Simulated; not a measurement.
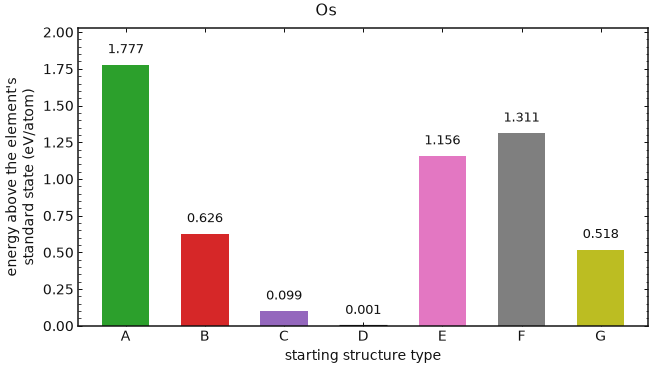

Plotted: energy above the element's standard state of each starting structure type for Os. The labels are replaced by letters. In alphabetical order the cases are: O type; alpha-gallium type; beta-tungsten (A15); dhcp; graphite type; lonsdaleite type; simple hexagonal.

Calculation: a formula put on the sites of a structure type, uncorrected energy per atom over the elements' standard states (H N O F Cl as gases), plane-wave PAW DFT, cell and atoms relaxed at 0 K and 0 GPa, spin start parallel or as listed, metals to 4 meV/atom. Level: PBE, no spin polarisation.

```
    setting   value
wave cutoff  420 eV
```

The names give the starting types; a cell can relax into another structure.

Q: Which letter stands for which starting structure type?

A: A: graphite type (1.777 eV/atom); B: beta-tungsten (A15) (0.626 eV/atom); C: dhcp (0.099 eV/atom); D: O type (0.001 eV/atom); E: simple hexagonal (1.156 eV/atom); F: lonsdaleite type (1.311 eV/atom); G: alpha-gallium type (0.518 eV/atom).

Time and hardware: 7 timed runs behind this (PBE cell relaxation) took 9.9 s to 1.7 min of wall time each (median 65 s), on 1 to 4 threads (processor not recorded). The program was a development build.
